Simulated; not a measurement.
**BN: geometry relaxation**

- system: BN (2 atoms in the cell)
- method: DFT, r2SCAN+rVV10, plane waves, PAW, no spin polarisation

The structure was built on a prototype by a generator. The geometry comes from this level: PBEsol.

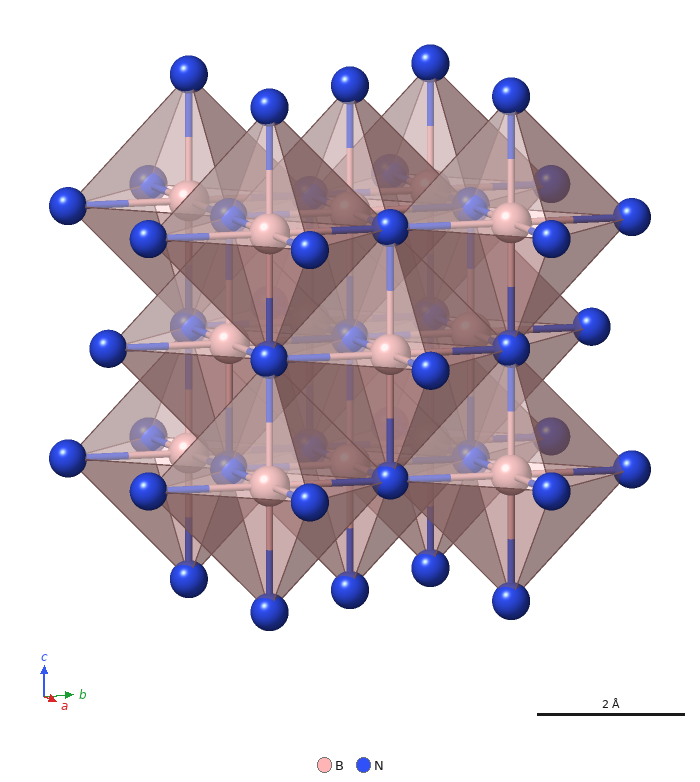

*The structure as given in the input (polyhedral view of the cell 4 times as large as that of the calculation, set on its symmetry axes, seen slightly off an axis; polyhedra are completed across the faces of the cell).*

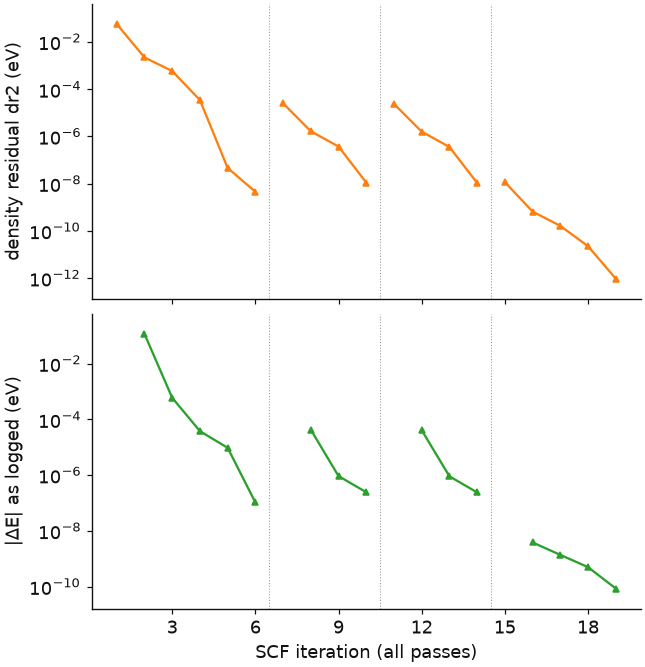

*Convergence of the self-consistent field: density residual dr2 and size of the energy change against the SCF iteration. The dotted lines part the SCF passes of the relaxation: geometry steps, rejected trials and re-solves on a re-selected basis.*

The passes take 6, 4, 4 and 5 iterations.

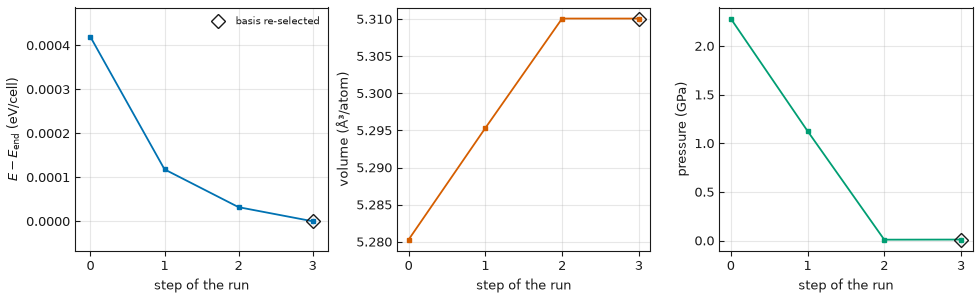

*Progress of the relaxation, step by step (the first geometry is step 0 here and step 1 in the log).*

No atom moves by more than 0.005 Å relative to the cell. The volume changes by +0.6 %, with a = b = c 3.483 → 3.489 Å (+0.2 %). The space group stays Fm-3m (No. 225). Over 2 geometry steps the energy falls by 0.4 meV per cell of the calculation. All forces vanish by symmetry, so only the cell relaxes. Pressure: 2.28 GPa at the start and 0.01 GPa at the end. A last SCF at the same geometry on a re-selected plane-wave basis shifts the energy by next to nothing (0.0 meV per cell of the calculation).

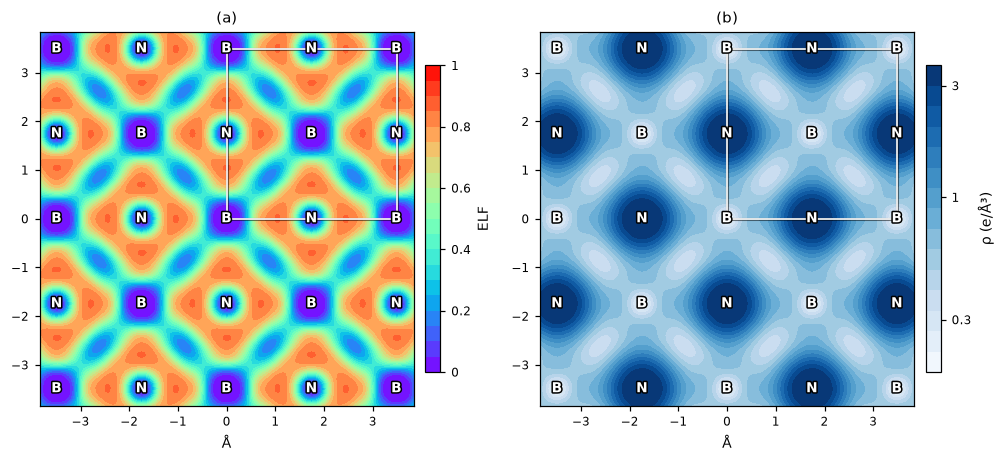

*(a) ELF; (b) valence electron density on the (010) plane of the conventional cell.*

Away from the nuclei the density in this plane falls to 0.35 e/Å³ at its lowest. Core electrons are frozen (PAW), so the fields are smoothed inside the atomic spheres.

These pictures come from the run below.

## Input file
```yaml
crystal:
  lattice:
    - [0.0, 1.7413487509, 1.7413487509]
    - [1.7413487509, 0.0, 1.7413487509]
    - [1.7413487509, 1.7413487509, 0.0]
  atoms:
    - { symbol: B, position: [0.0, 0.0, 0.0] }
    - { symbol: "N", position: [0.5, 0.5, 0.5] }
kpoints:
  mp_grid: { grid: [12, 12, 12] }
hamiltonian:
  xc: r2scan
  dispersion: rvv10
scf:
  occupations: { method: fermi_dirac, width: 0.03 }
relax:
  f_tol: 0.01
  cell: {}
  max_steps: 120
output:
  write_density: true
  write_potential: true
  elf: true
  volumetric_format: npy
```

Command:
```bash
dft run input.yaml --threads 2 --pin off --max-ram 2211MiB --backend cpu --events-out ev --progress --plain --runs-dir out
```

## The program's output
```
Engine: dft, x86_64-unknown-linux-gnu
Pseudopotentials: kind: paw
Pseudopotential: B, paw, valence charge 3, recommended cutoff 500 eV (meta_gga), B.paw
Pseudopotential: N, paw, valence charge 5, recommended cutoff 500 eV (meta_gga), N.paw
Functional definition: r2SCAN+rVV10
  parameter k0 = 0.174
  parameter k1 = 0.065
  parameter a1 = 4.9479
  exchange = r2scan_x(k0 = k0, k1 = k1, a1 = a1)
  correlation = r2scan_c + rvv10(11.95, 0.0093)
Crystal: 2 atoms, lattice volume = 10.561 Å³
Basis set: ecut = 500 eV, 283 PW (Γ), exchange–correlation on 96×96×96 points (64 copies of the dense FFT grid, shifted against one another)
Bands: 8, of which v1, the nominal top of the filled ones, is band 4 counted from 1 (3 counted from 0)
Symmetry: 48 space group operations
Space group: Fm-3m (ITA 225), of the structure as read, at distance tolerance 2.2e-5 Å
k-points: 72 of 1728
Non-local potential: B, projectors of the file, l = 0: 2, l = 1: 2, l = 2: 1
Non-local potential: N, projectors of the file, l = 0: 2, l = 1: 2, l = 2: 1
PAW form: soft (Blöchl's): semilocal exchange-correlation on the pseudo side does not see the compensation charge
rVV10 density: all electrons in the spheres
PAW frozen core: B, regenerated for the run's functional (the file was generated under x = pbe(κ = 0.804, μ = 0.2195149727645171), c = pbe(β = 0.06672455060314922))
PAW frozen core: N, regenerated for the run's functional (the file was generated under x = pbe(κ = 0.804, μ = 0.2195149727645171), c = pbe(β = 0.06672455060314922))
PAW one-centre angular grid: B, 302 points (default); XC on 160 Gauss nodes
PAW one-centre angular grid: N, 302 points (default); XC on 160 Gauss nodes
Initial density: superposition of atomic densities (neutral atoms: chi_scale 0, normalization atom), corrected by the library's trained network
Initial wavefunctions: pseudopotential atomic-orbital guess
Functional: x = r2scan, c = r2scan + rvv10(b = 11.95, C = 0.0093); τ floored in thin density (d = 2e-4 eV/Å³)
SCF iter   1: F=—  HF=-539.884781 eV  |F-HF|=—  |Δ(HF+E_count)|=         —  Δρ=2.46e-2  dr2=5.70e-2  dr2_τ=2.58e-1  ethr=1.77e-3  ⟨swp⟩=4.8  Hψ=3875  notcnv=0
preconditioner: auto → none  [insulator: Δε(μ)=1.517 eV  Ē_g=20.097 eV  σ=0.030 eV  W_gap=1.00  n_scr=0 (ndim 8)  ℏωp=32.3 eV  f_vac=0.000  D(μ)=0.00/eV (n_scr^D=0)  ε∞_Penn≈3.6]
SCF iter   2: F=—  HF=-540.002077 eV  |F-HF|=—  |Δ(HF+E_count)|=   1.17e-1  Δρ=8.30e-3  dr2=2.21e-3  dr2_τ=1.77e-3  ethr=7.13e-4  ⟨swp⟩=2.2  Hψ=1707  notcnv=0
SCF iter   3: F=—  HF=-540.002678 eV  |F-HF|=—  |Δ(HF+E_count)|=   6.01e-4  Δρ=3.77e-3  dr2=5.86e-4  dr2_τ=5.47e-5  ethr=2.77e-5  ⟨swp⟩=2.4  Hψ=866  notcnv=0
SCF iter   4: F=—  HF=-540.002716 eV  |F-HF|=—  |Δ(HF+E_count)|=   3.81e-5  Δρ=6.12e-4  dr2=3.48e-5  dr2_τ=2.27e-6  ethr=7.33e-6  ⟨swp⟩=2.8  Hψ=927  notcnv=0
SCF iter   5: F=—  HF=-540.002707 eV  |F-HF|=—  |Δ(HF+E_count)|=   9.64e-6  Δρ=3.81e-5  dr2=4.66e-8  dr2_τ=1.51e-8  ethr=4.35e-7  ⟨swp⟩=2.3  Hψ=812  notcnv=0
SCF iter   6: F=-540.002707 eV  HF=-540.002707 eV  |F-HF|=1.90e-9  |Δ(HF+E_count)|=   1.06e-7  Δρ=8.33e-6  dr2=4.60e-9  dr2_τ=2.81e-10  ethr=5.83e-10  ⟨swp⟩=5.1  Hψ=2837  notcnv=0
SCF 1 converged in 6 iterations: F = -540.002707 eV  dr2 = 4.60e-9
  greatest PAW one-centre occupation: 0.798 electrons in one spin orbital (limit 2), on the N atom at site 1 (counted from 0), in its partial waves of l = 0
relax step   1: F+E_penalty+E_count = -540.00270668 eV  Δ(F+E_penalty+E_count) = +0.000e0 eV  max|allowed force component| = 4.306e-30 eV/Å  Δτ_max = 0.0000 Å  P = +2.282 GPa  Ω = 10.561 Å³  (6 SCF iters, dr2 threshold 1.00e-7 eV, accepted)
Crystal: 2 atoms, lattice volume = 10.591 Å³
rVV10 density: all electrons in the spheres
Initial density: handed on by an earlier stage of this run
Initial wavefunctions: those handed on with the density
iter 1 solved again at ethr=3.42e-7 eV; its pass at ethr=3.10e-3 eV (dr2=2.73e-5 eV) is discarded
SCF iter   1: F=—  HF=-540.002963 eV  |F-HF|=—  |Δ(HF+E_count)|=         —  Δρ=5.59e-4  dr2=2.54e-5  dr2_τ=5.13e-5  ethr=3.42e-7  ⟨swp⟩=1.0  Hψ=4292  notcnv=0
preconditioner: auto → none  [insulator: Δε(μ)=1.369 eV  Ē_g=19.942 eV  σ=0.030 eV  W_gap=1.00  n_scr=0 (ndim 8)  ℏωp=32.3 eV  f_vac=0.000  D(μ)=0.00/eV (n_scr^D=0)  ε∞_Penn≈3.6]
SCF iter   2: F=—  HF=-540.003006 eV  |F-HF|=—  |Δ(HF+E_count)|=   4.30e-5  Δρ=1.72e-4  dr2=1.66e-6  dr2_τ=7.89e-7  ethr=3.17e-7  ⟨swp⟩=2.0  Hψ=844  notcnv=0
SCF iter   3: F=—  HF=-540.003007 eV  |F-HF|=—  |Δ(HF+E_count)|=   9.31e-7  Δρ=8.13e-5  dr2=3.76e-7  dr2_τ=2.20e-8  ethr=2.50e-9  ⟨swp⟩=7.8  Hψ=2770  notcnv=0
SCF iter   4: F=-540.003008 eV  HF=-540.003008 eV  |F-HF|=8.05e-9  |Δ(HF+E_count)|=   2.46e-7  Δρ=1.21e-5  dr2=1.12e-8  dr2_τ=9.93e-10  ethr=2.50e-9  ⟨swp⟩=7.7  Hψ=2748  notcnv=0
SCF 2 converged in 4 iterations: F = -540.003008 eV  dr2 = 1.12e-8
relax step   2: F+E_penalty+E_count = -540.00300761 eV  Δ(F+E_penalty+E_count) = -3.009e-4 eV  max|allowed force component| = 2.281e-29 eV/Å  Δτ_max = 0.0000 Å  P = +1.127 GPa  Ω = 10.591 Å³  energy of the carried Pulay correction = -1.884e-5 eV  (4 SCF iters, dr2 threshold 2.00e-7 eV, accepted)
Crystal: 2 atoms, lattice volume = 10.620 Å³
rVV10 density: all electrons in the spheres
iter 1 solved again at ethr=3.22e-7 eV; its pass at ethr=3.10e-3 eV (dr2=2.58e-5 eV) is discarded
SCF iter   1: F=—  HF=-540.003051 eV  |F-HF|=—  |Δ(HF+E_count)|=         —  Δρ=5.41e-4  dr2=2.39e-5  dr2_τ=4.87e-5  ethr=3.22e-7  ⟨swp⟩=1.0  Hψ=4287  notcnv=0
preconditioner: auto → none  [insulator: Δε(μ)=1.348 eV  Ē_g=19.897 eV  σ=0.030 eV  W_gap=1.00  n_scr=0 (ndim 8)  ℏωp=32.2 eV  f_vac=0.000  D(μ)=0.00/eV (n_scr^D=0)  ε∞_Penn≈3.6]
SCF iter   2: F=—  HF=-540.003093 eV  |F-HF|=—  |Δ(HF+E_count)|=   4.12e-5  Δρ=1.68e-4  dr2=1.60e-6  dr2_τ=7.46e-7  ethr=2.98e-7  ⟨swp⟩=2.0  Hψ=844  notcnv=0
SCF iter   3: F=—  HF=-540.003093 eV  |F-HF|=—  |Δ(HF+E_count)|=   9.14e-7  Δρ=7.94e-5  dr2=3.60e-7  dr2_τ=2.12e-8  ethr=2.50e-9  ⟨swp⟩=7.8  Hψ=2780  notcnv=0
SCF iter   4: F=-540.003094 eV  HF=-540.003094 eV  |F-HF|=7.71e-9  |Δ(HF+E_count)|=   2.42e-7  Δρ=1.18e-5  dr2=1.08e-8  dr2_τ=9.50e-10  ethr=2.50e-9  ⟨swp⟩=7.7  Hψ=2750  notcnv=0
SCF 3 converged in 4 iterations: F = -540.003094 eV  dr2 = 1.08e-8
relax step   3: F+E_penalty+E_count = -540.00309368 eV  Δ(F+E_penalty+E_count) = -8.607e-5 eV  max|allowed force component| = 1.427e-29 eV/Å  Δτ_max = 0.0000 Å  P = +0.009 GPa  Ω = 10.620 Å³  energy of the carried Pulay correction = -3.726e-5 eV  (4 SCF iters, dr2 threshold 2.00e-7 eV, accepted)
rVV10 density: all electrons in the spheres
Initial wavefunctions: pseudopotential atomic-orbital guess (no wavefunctions were taken with the density)
iter 1 solved again at ethr=9.69e-9 eV; its pass at ethr=3.10e-3 eV (dr2=7.76e-7 eV) is discarded
SCF iter   1: F=—  HF=-540.003126 eV  |F-HF|=—  |Δ(HF+E_count)|=         —  Δρ=1.81e-5  dr2=1.17e-8  dr2_τ=7.09e-9  ethr=9.69e-9  ⟨swp⟩=3.0  Hψ=5694  notcnv=0
preconditioner: auto → none  [insulator: Δε(μ)=1.350 eV  Ē_g=19.899 eV  σ=0.030 eV  W_gap=1.00  n_scr=0 (ndim 8)  ℏωp=32.2 eV  f_vac=0.000  D(μ)=0.00/eV (n_scr^D=0)  ε∞_Penn≈3.6]
SCF iter   2: F=—  HF=-540.003126 eV  |F-HF|=—  |Δ(HF+E_count)|=   3.88e-9  Δρ=7.15e-6  dr2=6.66e-10  dr2_τ=4.88e-10  ethr=1.47e-10  ⟨swp⟩=2.3  Hψ=786  notcnv=0
SCF iter   3: F=—  HF=-540.003126 eV  |F-HF|=—  |Δ(HF+E_count)|=   1.39e-9  Δρ=3.85e-6  dr2=1.65e-10  dr2_τ=2.25e-10  ethr=8.33e-12  ⟨swp⟩=2.3  Hψ=853  notcnv=0
SCF iter   4: F=—  HF=-540.003126 eV  |F-HF|=—  |Δ(HF+E_count)|=  5.05e-10  Δρ=1.49e-6  dr2=2.28e-11  dr2_τ=2.67e-11  ethr=2.06e-12  ⟨swp⟩=2.0  Hψ=864  notcnv=0
SCF iter   5: F=-540.003126 eV  HF=-540.003126 eV  |F-HF|=3.98e-12  |Δ(HF+E_count)|=  8.66e-11  Δρ=3.11e-7  dr2=9.66e-13  dr2_τ=1.20e-12  ethr=1.00e-12  ⟨swp⟩=5.0  Hψ=1961  notcnv=0
SCF 4 converged in 5 iterations: F = -540.003126 eV  dr2 = 9.66e-13
relax step   4: F+E_penalty+E_count = -540.00312602 eV  Δ(F+E_penalty+E_count) = -3.234e-5 eV  max|allowed force component| = 2.235e-29 eV/Å  Δτ_max = 0.0000 Å  P = +0.010 GPa  Ω = 10.620 Å³  stress off target by 1.05e-2 GPa  SCF on the basis re-selected at this cell (its energy is not comparable with the rows above)  (5 SCF iters)
basis re-selected at this cell: Δ(F+E_penalty+E_count) = -3.234e-5 eV, ΔP = +0.001 GPa vs the last step (what re-selecting the basis moved, of the pressure what is left beyond the Pulay correction that the steps carried, after the strain that the cell walked since its last selection, with what the two solves' SCF thresholds leave and, on support functions, any second-order correction that the steps lacked; it is no measure of the basis error at this ecutwfc). This SCF's stress stands 1.05e-2 GPa from its target on what of the cell is left free (relax.cell.stress_tol is 5.00e-2 GPa) and its largest allowed force component is 2.24e-29 eV/Å (relax.f_tol is 1.00e-2 eV/Å): within both
SCF converged after 5 iterations
Free energy (F): -540.003126 eV
Harris-Foulkes:  -540.003126 eV  (|F-HF|=3.98e-12)
Internal energy: -540.003126 eV  (E = F + TS)
E sigma→0 (E₀):  -540.003126 eV
Fermi energy:    15.295270 eV
--- Per-component energies (eV) ---
  E_band       = 43.108423
  E_kinetic    = 183.856764
  E_local      = -125.785053  (includes V_loc(G=0)·N_el)
  E_nonlocal   = 55.047236
  E_hartree    = 36.319509
  E_xc         = -91.486172
  E_vxc        = -127.390750  (∫ρ·V_xc dr)
  E_paw        = -208.789471  (= ΣΔE_a)
  E_vpaw       = -22.424005  (= ΣTr[D̂ρ^β])
  E_aug_tail   = 0.000014  (compensation charges beyond the density's cutoff)
  E_vtau       = 7.165200  (kinetic-family band-sum trace: ∫τ·v_τ [+ j·A + Jᵃ·Aᵃ] dr)
  E_ewald      = -389.117947
  E_core_change = -0.048007  (= ΣΔE_core)
  E_smearing   = -0.000000  (= −TS)
  E_closure    = 0.000000  (closes the sum)
  Σ components = -540.003126   (vs F -540.003126, Δ=0.00e0)
--- Forces (eV/Å), atoms counted from 1 ---
  atom   1  B     -0.00000000     0.00000000     0.00000000
  atom   2  N      0.00000000    -0.00000000     0.00000000
  max |Σ_I F_I| component: 3.94e-29 eV/Å
--- Stress (GPa, compression-positive) ---
        0.010483       0.000000      -0.000000
        0.000000       0.010483       0.000000
       -0.000000       0.000000       0.010483
  P = ⅓ Tr σ = 0.0105 GPa (0.105 kbar)
--- Band table (eV; the first three rows and the last of 72) ---
  k-point 0: bands = ["-9.1576", "13.6726", "13.6726", "13.6726", "24.4209", "27.7659", "27.7659", "27.7659"]
  k-point 1: bands = ["-8.9530", "12.7766", "13.6541", "13.6541", "24.6908", "27.0246", "27.0246", "27.5809"]
  k-point 2: bands = ["-8.3448", "10.5652", "13.6221", "13.6221", "24.7046", "25.3462", "25.3462", "27.6355"]
  k-point 71: bands = ["-0.7558", "4.7127", "4.7127", "7.2363", "22.2239", "23.1332", "30.1771", "30.1771"]
--- Relaxed structure (3 steps of the walk, 3 accepted, 1 SCFs on fresh bases) ---
  F+E_penalty+E_count = -540.00312602 eV   max|allowed force component| = 2.235e-29 eV/Å   (the final SCF, on the basis selected at the relaxed cell)
  cell:  # Å, volume = 10.6201 Å³
    - [4.0762976263164716e-34, 1.744616410340152, 1.744616410340152]
    - [1.744616410340152, 3.5826834606297106e-34, 1.744616410340152]
    - [1.744616410340152, 1.744616410340152, -1.066843519387514e-34]
  atoms:
    - { symbol: B, position: [8.640617040714648e-37, -8.640617040725126e-37, -1.4401028401159646e-36] }
    - { symbol: N, position: [0.49999999999999994, 0.49999999999999994, 0.49999999999999994] }
```

## File rho_z.tsv
```
# z_ang	rho[e/angstrom^3]
# format = dft-planar-average/11
# lattice	0.000000000	1.744616410	1.744616410
# lattice	1.744616410	0.000000000	1.744616410
# lattice	1.744616410	1.744616410	-0.000000000
# sites	2
# site	5	-0.000000000	-0.000000000	-0.000000000
# site	7	1.744616410	1.744616410	1.744616410
0.000000	4.354585e-1
0.102803	4.453307e-1
0.205605	4.741722e-1
0.308408	5.199213e-1
0.411210	5.802776e-1
0.514013	6.537637e-1
0.616815	7.386814e-1
0.719618	8.301296e-1
0.822420	9.187075e-1
0.925223	9.934391e-1
1.028025	1.046776e0
1.130828	1.077134e0
1.233630	1.086749e0
1.336433	1.077134e0
1.439235	1.046776e0
1.542038	9.934391e-1
1.644840	9.187075e-1
1.747643	8.301296e-1
1.850445	7.386814e-1
1.953248	6.537637e-1
2.056050	5.802776e-1
2.158853	5.199213e-1
2.261655	4.741722e-1
2.364458	4.453307e-1
```

## File v_z.tsv
```
# z_ang	v_es[eV]	v_tot[eV]
# format = dft-planar-average/11
# xc	r2scan
# density_cutoff_ev	2500
# datasets	B=:simpson_from_first_knot:soft:shift=0	N=:simpson_from_first_knot:soft:shift=0
# lattice	0.000000000	1.744616410	1.744616410
# lattice	1.744616410	0.000000000	1.744616410
# lattice	1.744616410	1.744616410	-0.000000000
# sites	2
# site	5	-0.000000000	-0.000000000	-0.000000000
# site	7	1.744616410	1.744616410	1.744616410
0.000000	-4.152517e-2	-1.275587e1
0.102803	2.159571e-1	-1.255673e1
0.205605	9.799148e-1	-1.200949e1
0.308408	2.070368e0	-1.127836e1
0.411210	3.143635e0	-1.063653e1
0.514013	3.926146e0	-1.039008e1
0.616815	4.274644e0	-1.064666e1
0.719618	4.134248e0	-1.128056e1
0.822420	3.543097e0	-1.215240e1
0.925223	2.670963e0	-1.310480e1
1.028025	1.792392e0	-1.393253e1
1.130828	1.175970e0	-1.448881e1
1.233630	9.624503e-1	-1.468663e1
1.336433	1.175970e0	-1.448881e1
1.439235	1.792392e0	-1.393253e1
1.542038	2.670963e0	-1.310480e1
1.644840	3.543097e0	-1.215240e1
1.747643	4.134248e0	-1.128056e1
1.850445	4.274644e0	-1.064666e1
1.953248	3.926146e0	-1.039008e1
2.056050	3.143635e0	-1.063653e1
2.158853	2.070368e0	-1.127836e1
2.261655	9.799148e-1	-1.200949e1
2.364458	2.159571e-1	-1.255673e1
```

## Trajectory as extended XYZ (Å, eV, eV/Å), 4 frames, from step=1 to step=4
```
2
Lattice="0.0000 1.7413 1.7413 1.7413 0.0000 1.7413 1.7413 1.7413 0.0000" Properties=species:S:1:pos:R:3:forces:R:3 step=1 energy=-540.00271 pressure_GPa=2.28
B     0.0000    0.0000    0.0000    0.0000   0.0000   0.0000
N     1.7413    1.7413    1.7413    0.0000   0.0000   0.0000
2
Lattice="0.0000 1.7430 1.7430 1.7430 0.0000 1.7430 1.7430 1.7430 0.0000" Properties=species:S:1:pos:R:3:forces:R:3 step=2 energy=-540.00301 pressure_GPa=1.13
B     0.0000    0.0000    0.0000    0.0000   0.0000   0.0000
N     1.7430    1.7430    1.7430    0.0000   0.0000   0.0000
2
Lattice="0.0000 1.7446 1.7446 1.7446 0.0000 1.7446 1.7446 1.7446 0.0000" Properties=species:S:1:pos:R:3:forces:R:3 step=3 energy=-540.00309 pressure_GPa=0.01
B     0.0000    0.0000    0.0000    0.0000   0.0000   0.0000
N     1.7446    1.7446    1.7446    0.0000   0.0000   0.0000
2
Lattice="0.0000 1.7446 1.7446 1.7446 0.0000 1.7446 1.7446 1.7446 0.0000" Properties=species:S:1:pos:R:3:forces:R:3 step=4 energy=-540.00313 pressure_GPa=0.01
B     0.0000    0.0000    0.0000    0.0000   0.0000   0.0000
N     1.7446    1.7446    1.7446    0.0000   0.0000   0.0000
```

## Results in brief

| quantity | value |
| --- | --- |
| outcome | converged |
| space group (tolerance 0.01 Å) | Fm-3m (225) |
| electrons treated | 8 |
| free energy | −540.0031 eV |
| Fermi energy | 15.295 eV |
| gap on the k-point mesh | 1.35 eV |
| pressure | 0.01 GPa |
| final volume | 10.62 Å³ |
| largest force (length of the vector) at the end | under 0.001 eV/Å |
| final cell | a = 2.467 Å, b = 2.467 Å, c = 2.467 Å, α = 60.00°, β = 60.00°, γ = 60.00° |
| hardware | 2 threads of AMD EPYC (Zen 3), 189 GiB of memory available, shared host |
| wall time | 13 s (CPU time 20 s) |
| peak memory | 0.37 GiB |
